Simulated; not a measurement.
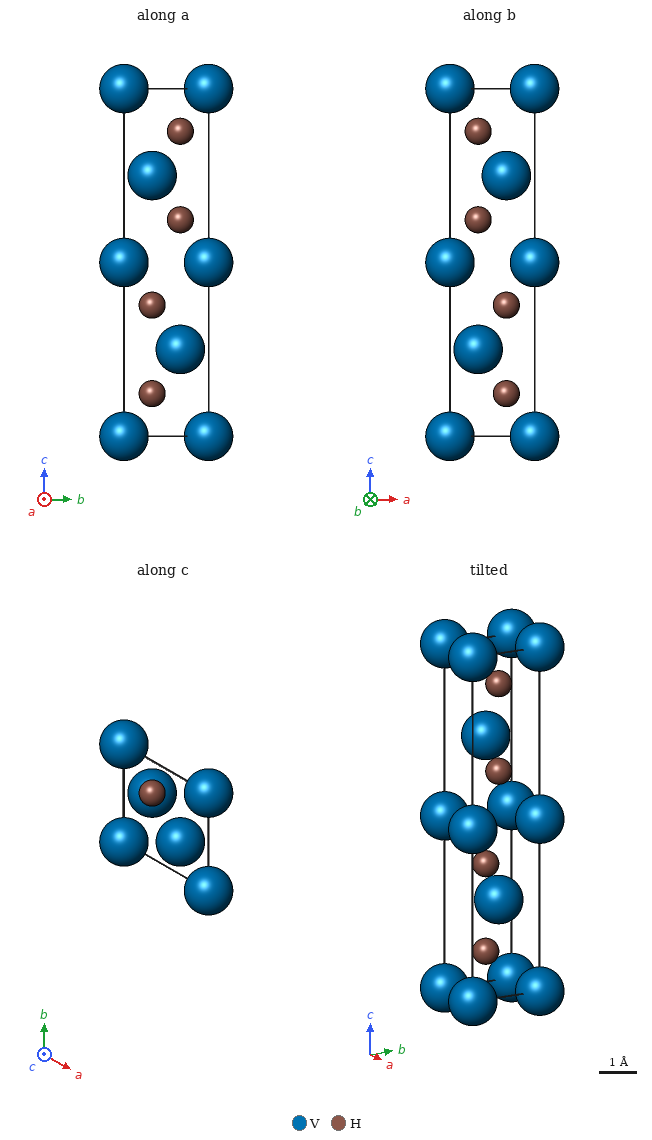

The figure gives a spheres-only picture of the atoms, viewed along the a axis, along the b axis, along the c axis and slightly off an axis. Thin lines show the conventional unit cell, with boundary atoms drawn in all their periodic places.

Lattice parameters: a = 2.713 Å, b = 2.713 Å, c = 9.659 Å, α = 90.00°, β = 90.00°, γ = 120.00°.

Set out the cell and atoms as a table of Wyckoff sites, with free fractional coordinates to two decimals.

Space group P6_3/mmc (No. 194).
| atom | site | x | y | z |
| --- | --- | --- | --- | --- |
| V | 2a | 0.00 | 0.00 | 0.00 |
| H | 4f | 0.6667 | 0.3333 | 0.12 |
| V | 2c | 0.3333 | 0.6667 | 0.25 |

Its origin is a structure type filled with these elements by a generator (whether the compound takes this form wasn't checked). What is shown is the relaxed result from DFT PBE, scalar-relativistic, plane waves, PAW.

Time and hardware: the PBE cell relaxation behind this (8 atoms in its input) took 41 s of wall time on 2 threads of Intel Xeon Platinum 8488C (Sapphire Rapids), with a peak memory of 0.49 GiB. The host was shared, so the time is rough. The program was a development build.
